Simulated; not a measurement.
**HfSi₃O₈: density, localisation and related maps**

Input file:

```
crystal:
  lattice:
    - [4.8702156845, 0.1613855609, -0.0274224236]
    - [0.1631602789, 4.3321731153, 0.2930469883]
    - [-0.8650350669, 0.2674049619, 5.2432215939]
  atoms:
    - { symbol: Hf, position: [0.3015020178, 0.4513604655, 0.7197010355] }
    - { symbol: Si, position: [0.7816501707, 0.9268022481, 0.8179305266] }
    - { symbol: Si, position: [0.7328178239, 0.5176577973, 0.3397149052] }
    - { symbol: Si, position: [0.258322208, 0.0842579005, 0.2122708688] }
    - { symbol: O, position: [0.44977406, 0.8507160955, 0.8060080411] }
    - { symbol: O, position: [0.6411626022, 0.2627947962, 0.5899649596] }
    - { symbol: O, position: [0.5085520839, 0.3002611882, 0.1185945882] }
    - { symbol: O, position: [0.4170558741, 0.7509498463, 0.3436039134] }
    - { symbol: O, position: [0.0749741432, 0.2592407401, 0.3976638654] }
    - { symbol: O, position: [0.8687066783, 0.7274590854, 0.1164617025] }
    - { symbol: O, position: [0.9157292673, 0.7133546862, 0.611823417] }
    - { symbol: O, position: [0.0497530707, 0.1551451506, 0.9262621764] }
kpoints:
  mp_grid: { grid: [6, 6, 6] }
  band_path:
    path:
      - [0.0, 0.0, 0.0]
      - [-0.5, 0.0, 0.0]
      - [0.0, 0.5, 0.0]
      - [0.0, 0.0, -0.5]
      - [0.5, -0.5, -0.5]
      - [0.0, -0.5, -0.5]
      - [0.5, 0.0, -0.5]
      - [-0.5, -0.5, 0.0]
      - [0.125, 0.354167, -0.0625]
      - [0.3333333333, -0.5, -0.1666666667]
    npoints: 1
hamiltonian:
  xc: pbe
scf:
  occupations: { method: fixed }
  n_extra_bands: 14
magnetization:
  noncollinear: true
  spin_orbit: true
output:
  forces: true
  stress: true
  eigenvalues: true
  write_density: true
  write_potential: true
  elf: true
  volumetric_format: npy
```

Below, planes, directions and counts refer to the conventional cell (a = 4.35 Å, b = 4.87 Å, c = 5.32 Å, α = 99.58°, β = 96.34°, γ = 94.02°).

Space group P1; a cell that goes back to a database of computed crystals (as listed there, or changed since), not necessarily the ambient phase; started from the monoclinic host prototype, which need not be the ambient phase; computed pressure about 8 GPa in this cell.

Theory: DFT, PBE with spin-orbit coupling, plane waves, PAW.

In a PAW calculation such maps are meaningful between the atoms, not at the nuclei.

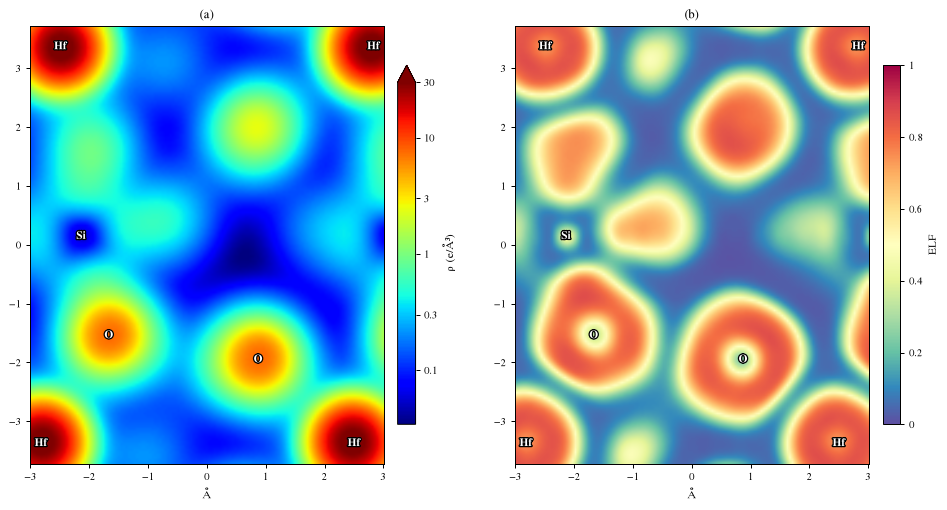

Figure 1. (a) valence charge density (pseudo); (b) electron localisation function on the (110) plane of the conventional cell.

Q: Interpret the plot.

A:
- The plane passes through Hf, Si and O nuclei.
- Atoms just off the plane (O, 0.6 Å away) can leave unmarked features too.
- Si–O (1.76 Å): ρ is about 0.95 e/Å³ halfway; the ELF peaks at about 0.85 between the atoms.
- Between the atoms the lowest density in this plane is 0.03 e/Å³.
- The features right at Hf lie inside the PAW spheres, where the map follows smoothed inner orbitals and isn't to be read closely.

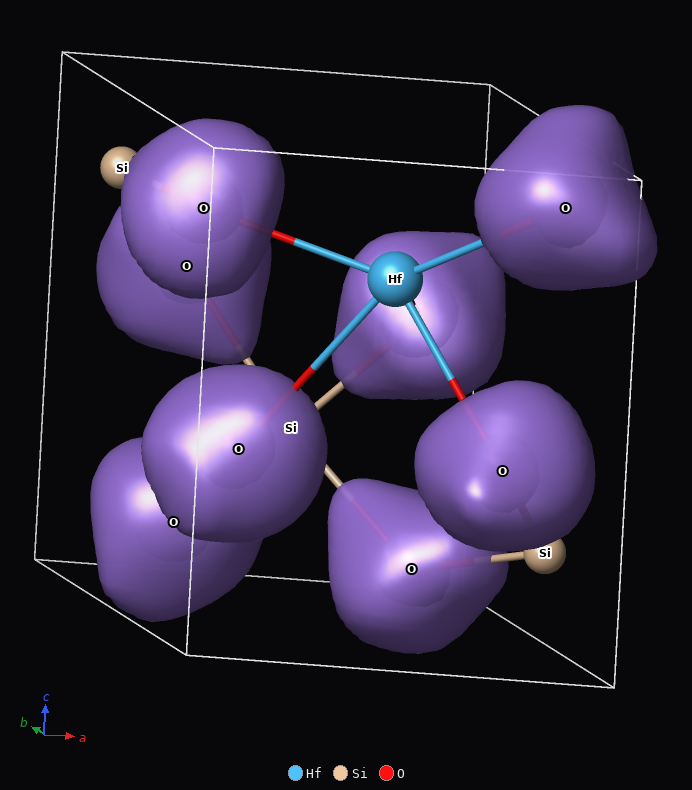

Figure 2. Isosurface of the electron localisation function at 0.7 (purple), seen slightly off an axis. Only the valence region is drawn (cores and ρ < 0.01 e/Å³ removed). Sticks mark near contacts.

Q: What do the ELF domains correspond to?

A: The surface consists of eight regions on O in which the atom's valence shell and bonds are merged, counted in one cell of 12 atoms. Regions shared between cells count once. Profiles from the grid: Si–O (1.62 Å): the ELF peaks at about 0.85 between the atoms; a polar covalent bond. Hf–O (2.00 Å): the ELF peaks at about 0.80 in the valence shell of O, 0.6 Å from its nucleus, and drops to about 0.20 between the two atoms: no shared electron pair shows on this line.

Q: Metal or insulator at this level of theory?

A: It is gapped, with a Kohn–Sham gap of 4.4 eV on the k-point mesh, an upper bound to the gap of this method.

The run behind this (12 atoms in its input) took 27 s (wall time) on one NVIDIA H100 GPU, with 2 threads of AMD EPYC 7R13 (Zen 3). The machine was shared, so the time is rough. The program was a development build.
